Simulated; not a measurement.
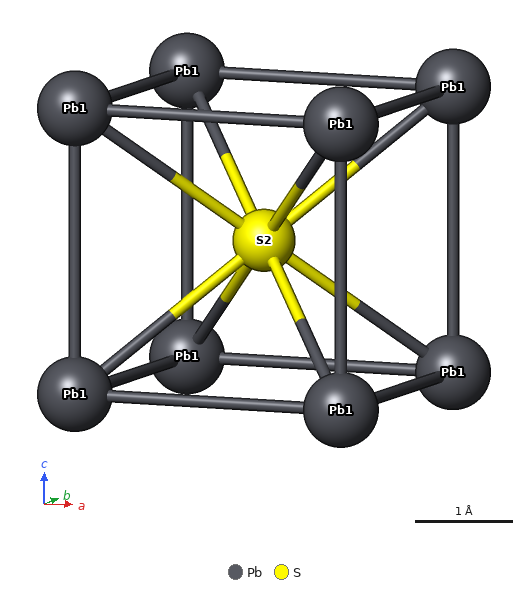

The structure as given in the input (ball-and-stick view of the cell of the calculation, seen slightly off an axis; atoms are numbered from 1 in the order of the input). Near neighbours in the crystal (not all of them lie inside the picture): Pb has 6 Pb at 2.99 Å and 8 S at 2.59 Å; S has 8 Pb at 2.59 Å.

**Two runs on PbS**

System: PbS (Pm-3m, 2 atoms in the cell).
Method of run 1: DFT, PBE, all-electron PAW with datasets made for the crystal, scalar-relativistic, no spin polarisation.

Its volume is 0.55 times that of the source entry. Text and figures count atoms from 1; the logs count them from 0 in places.

**Input file, run 1**
```yaml
crystal:
  lattice:
    - [2.9919464795, 0.0, 0.0]
    - [0.0, 2.9919464795, 0.0]
    - [0.0, 0.0, 2.9919464795]
  atoms:
    - { symbol: Pb, position: [0.0, 0.0, 0.0] }
    - { symbol: S, position: [0.5, 0.5, 0.5] }
kpoints:
  mp_grid: { grid: [11, 11, 11] }
scf:
  occupations: { method: fermi_dirac, width: 0.1 }
hamiltonian:
  xc: pbe
  pseudopotentials: { kind: all_electron, datasets: crystal }
output:
  forces: true
  stress: true
  eigenvalues: true
```

Command:
```bash
dft run input.yaml --threads 1 --pin off --max-ram 2048MiB --backend cpu --events-out ev --progress --plain --runs-dir out
```

Hardware: 1 thread of Arm Neoverse V1, 112 GiB of memory available, shared host.

**Output, shortened to warnings, some set-up lines, iterations and results (run 1)**
```
Basis set: ecut = 320 eV, 365 PW (Γ), exchange–correlation on 36×36×36 points (8 copies of the dense FFT grid, shifted against one another)
Symmetry: 48 space group operations
k-points: 56 of 1331
Initial density: superposition of atomic densities (neutral atoms: chi_scale 0, normalization atom)
[...]
SCF iter   1: F=—  HF=-578925.424190 eV  |F-HF|=—  |Δ(HF+E_count)|=         —  Δρ=4.62e-2  dr2=9.78e-1  ethr=5.05e-3  ⟨swp⟩=3.5  Hψ=4306  notcnv=0
SCF iter   2: F=—  HF=-578925.214940 eV  |F-HF|=—  |Δ(HF+E_count)|=   2.09e-1  Δρ=2.69e-2  dr2=3.35e-1  ethr=4.89e-3  ⟨swp⟩=2.1  Hψ=1575  notcnv=0
SCF iter   3: F=—  HF=-578925.093678 eV  |F-HF|=—  |Δ(HF+E_count)|=   1.21e-1  Δρ=7.09e-3  dr2=1.68e-2  ethr=7.74e-5  ⟨swp⟩=2.0  Hψ=3783  notcnv=0  defer=1
SCF iter   4: F=—  HF=-578925.087127 eV  |F-HF|=—  |Δ(HF+E_count)|=   6.55e-3  Δρ=2.47e-3  dr2=3.08e-3  ethr=7.74e-5  ⟨swp⟩=3.0  Hψ=1841  notcnv=0  defer=1
SCF iter   5: F=—  HF=-578925.085997 eV  |F-HF|=—  |Δ(HF+E_count)|=   1.13e-3  Δρ=5.53e-4  dr2=4.81e-5  ethr=1.54e-5  ⟨swp⟩=3.0  Hψ=1876  notcnv=0  defer=1
SCF iter   6: F=—  HF=-578925.085990 eV  |F-HF|=—  |Δ(HF+E_count)|=   7.07e-6  Δρ=2.42e-4  dr2=2.05e-5  ethr=2.41e-7  ⟨swp⟩=3.0  Hψ=2067  notcnv=0  defer=1
SCF iter   7: F=—  HF=-578925.085976 eV  |F-HF|=—  |Δ(HF+E_count)|=   1.40e-5  Δρ=1.01e-4  dr2=3.48e-6  ethr=1.02e-7  ⟨swp⟩=3.0  Hψ=1470  notcnv=0
SCF iter   8: F=—  HF=-578925.085974 eV  |F-HF|=—  |Δ(HF+E_count)|=   1.81e-6  Δρ=1.82e-5  dr2=8.58e-8  ethr=1.74e-8  ⟨swp⟩=3.0  Hψ=1909  notcnv=0
SCF iter   9: F=-578925.085974 eV  HF=-578925.085974 eV  |F-HF|=6.87e-9  |Δ(HF+E_count)|=   8.04e-8  Δρ=4.34e-6  dr2=5.97e-9  ethr=4.29e-10  ⟨swp⟩=3.0  Hψ=1651  notcnv=0
SCF 1 converged in 9 iterations: F = -578925.085975 eV  dr2 = 5.97e-9
  Residual-converged pass: ⟨swp⟩=2.7  Hψ=1202  notcnv=0  max |occ|·‖R‖ = 5.3e-6 eV (tolerance 5.3e-6 eV)  dr2=5.61e-9  dr2_onsite=5.18e-9  max |Δocc| = 7.0e-10
SCF converged after 9 iterations
Free energy (F): -578925.085975 eV
Harris-Foulkes:  -578925.085975 eV  (|F-HF|=6.87e-9)
Internal energy: -578925.069126 eV  (E = F + TS)
E sigma→0 (E₀):  -578925.077551 eV
Entropy (-TS):   -0.016849 eV (-8.424 meV/atom)
Past the cutoff: the bands carry plane waves up to 1.75 times it, of which those up to 1.5 times it add -0.000103 eV an atom, each by itself; the spheres take 0.000097 eV an atom off the energy for waves past 1.75 times it
By the cutoff:   a pressure is off by up to 0.006 GPa (1.2 times the spheres' own share and the shells' term, over an atom's volume, and 0.004 GPa: a bound that held against runs at twice the plane waves)
Past the cutoffs: a stress includes 0.0033 GPa for waves and charges beyond them, in addition to the slope of what the spheres take
In the spheres:  the bands' charges fall short by 2.8e-6 e at most (sound up to 1e-3), those of shells solved beside the bands by 2.4e-8 e (sound up to 5e-4)
Fermi energy:    27.123026 eV
--- Per-component energies (eV) ---
  E_band       = 281.098753
  E_kinetic    = 324.504858
  E_local      = -2241.999740  (includes V_loc(G=0)·N_el)
  E_nonlocal   = 244.737500
  E_hartree    = 1228.650660
  E_xc         = -175.489924
  E_vxc        = -220.051191  (∫ρ·V_xc dr)
  E_paw        = -583420.125684  (= ΣΔE_a)
  E_vpaw       = -9457.905134  (= ΣTr[D̂ρ^β])
  E_ewald      = -4059.852902
  E_smearing   = -0.016849  (= −TS)
  E_closure    = 9174.506105  (closes the sum)
  Σ components = -578925.085975   (vs F -578925.085975, Δ=0.00e0)
  The terms above E_closure are by the made datasets' own strengths, without shells solved beside the bands.
--- Forces (eV/Å), atoms counted from 1 ---
  atom   1  Pb    -0.00000000     0.00000000     0.00000000
  atom   2  S      0.00000000    -0.00000000     0.00000000
  max |Σ_I F_I| component: 5.26e-31 eV/Å
--- Stress (GPa, compression-positive) ---
      120.506439      -0.000000       0.000000
       -0.000000     120.506439       0.000000
        0.000000      -0.000000     120.506439
  P = ⅓ Tr σ = 120.5064 GPa (1205.064 kbar)
  It holds what live shells' own plane waves past their cutoff add
  guard bands above this table: 0 of the run's 14 bands, where the rule asks 2: the bands that hold charge and the lowest empty level above them stay in the table. A level can be missing at the table's top as with no guard band: raise scf.n_extra_bands
```

Run 2 used a changed input.

**The two runs side by side**

| quantity | run 1 | run 2 |
| --- | --- | --- |
| outcome | converged | converged |
| free energy per atom (eV) | −289462.5430 | −1274.9628 |
| energy per atom, smearing taken to zero (eV) | −289462.5388 | −1274.9585 |
| pressure (GPa) | 120.51 | 120.67 |
| largest force (eV/Å) | 0.000 | 0.000 |
| SCF iterations | 9 | 8 |
| irreducible k-points | 56 | 56 |
| plane waves at Γ | 365 | 1503 |
| wall time (shared host) | 8.4 s | 8 s |

Which change of the input explains these differences?

The change (lines with − go, lines with + come):
```diff
-  pseudopotentials: { kind: all_electron, datasets: crystal }
+  pseudopotentials: { kind: nc }
```

The total energies belong to different models, so their difference says nothing on which is more stable or more accurate. The pressure goes from 120.51 to 120.67 GPa. The SCF takes 8 iterations against 9. The plane waves at Γ go from 365 to 1503. The two runs start from different initial densities, which also moves the count.

**Output, shortened to warnings, some set-up lines, iterations and results (run 2)**
```
Basis set: ecut = 850 eV, 1503 PW (Γ), exchange–correlation on 60×60×60 points (8 copies of the dense FFT grid, shifted against one another)
Symmetry: 48 space group operations
k-points: 56 of 1331
Initial density: superposition of atomic densities (chi_scale 0.1, normalization cell, long waves kept (reshape's long-wave potential 0.00 eV rms))
[...]
SCF iter   1: F=—  HF=-2550.151179 eV  |F-HF|=—  |Δ(HF+E_count)|=         —  Δρ=3.98e-2  dr2=6.49e-1  ethr=3.10e-3  ⟨swp⟩=16.2  Hψ=10693  notcnv=0
SCF iter   2: F=—  HF=-2549.991486 eV  |F-HF|=—  |Δ(HF+E_count)|=   1.60e-1  Δρ=2.36e-2  dr2=2.33e-1  ethr=3.10e-3  ⟨swp⟩=4.2  Hψ=1860  notcnv=0  defer=3
SCF iter   3: F=—  HF=-2549.926614 eV  |F-HF|=—  |Δ(HF+E_count)|=   6.49e-2  Δρ=5.30e-3  dr2=6.83e-3  ethr=1.17e-3  ⟨swp⟩=7.2  Hψ=2748  notcnv=0  defer=1
SCF iter   4: F=—  HF=-2549.926084 eV  |F-HF|=—  |Δ(HF+E_count)|=   5.31e-4  Δρ=1.97e-3  dr2=1.52e-3  ethr=3.41e-5  ⟨swp⟩=4.8  Hψ=2964  notcnv=0  defer=1
SCF iter   5: F=—  HF=-2549.925604 eV  |F-HF|=—  |Δ(HF+E_count)|=   4.79e-4  Δρ=7.25e-4  dr2=2.05e-4  ethr=7.62e-6  ⟨swp⟩=5.2  Hψ=1992  notcnv=0
SCF iter   6: F=—  HF=-2549.925533 eV  |F-HF|=—  |Δ(HF+E_count)|=   7.17e-5  Δρ=1.14e-4  dr2=4.62e-6  ethr=1.02e-6  ⟨swp⟩=4.6  Hψ=2021  notcnv=0
SCF iter   7: F=—  HF=-2549.925530 eV  |F-HF|=—  |Δ(HF+E_count)|=   2.61e-6  Δρ=1.30e-5  dr2=3.58e-8  ethr=5.00e-10  ⟨swp⟩=17.9  Hψ=10880  notcnv=0
SCF iter   8: F=-2549.925530 eV  HF=-2549.925530 eV  |F-HF|=1.47e-8  |Δ(HF+E_count)|=   8.00e-9  Δρ=8.71e-6  dr2=1.66e-8  ethr=1.79e-10  ⟨swp⟩=7.5  Hψ=5807  notcnv=0
SCF 1 converged in 8 iterations: F = -2549.925530 eV  dr2 = 1.66e-8
SCF converged after 8 iterations
Free energy (F): -2549.925530 eV
Harris-Foulkes:  -2549.925530 eV  (|F-HF|=1.47e-8)
Internal energy: -2549.908657 eV  (E = F + TS)
E sigma→0 (E₀):  -2549.917093 eV
Entropy (-TS):   -0.016873 eV (-8.436 meV/atom)
Fermi energy:    21.683482 eV
--- Per-component energies (eV) ---
  E_band       = 172.360289
  E_kinetic    = 1115.779485
  E_local      = -743.127902  (includes V_loc(G=0)·N_el)
  E_nonlocal   = -266.930872
  E_hartree    = 242.750160
  E_xc         = -990.155923
  E_vxc        = -418.864576  (∫ρ·V_xc dr)
  E_ewald      = -1908.223604
  E_smearing   = -0.016873  (= −TS)
  E_closure    = 0.000000  (closes the sum)
  Σ components = -2549.925530   (vs F -2549.925530, Δ=0.00e0)
--- Forces (eV/Å), atoms counted from 1 ---
  atom   1  Pb    -0.00000000    -0.00000000    -0.00000000
  atom   2  S      0.00000000    -0.00000000     0.00000000
  max |Σ_I F_I| component: 1.15e-30 eV/Å
--- Stress (GPa, compression-positive) ---
      120.672616       0.000000       0.000000
        0.000000     120.672616       0.000000
       -0.000000       0.000000     120.672616
  P = ⅓ Tr σ = 120.6726 GPa (1206.726 kbar)
```

For both runs: Spin–orbit coupling is left out, which matters for Pb. The cell is under a pressure of 121 GPa at this level, so it is not at its equilibrium volume.
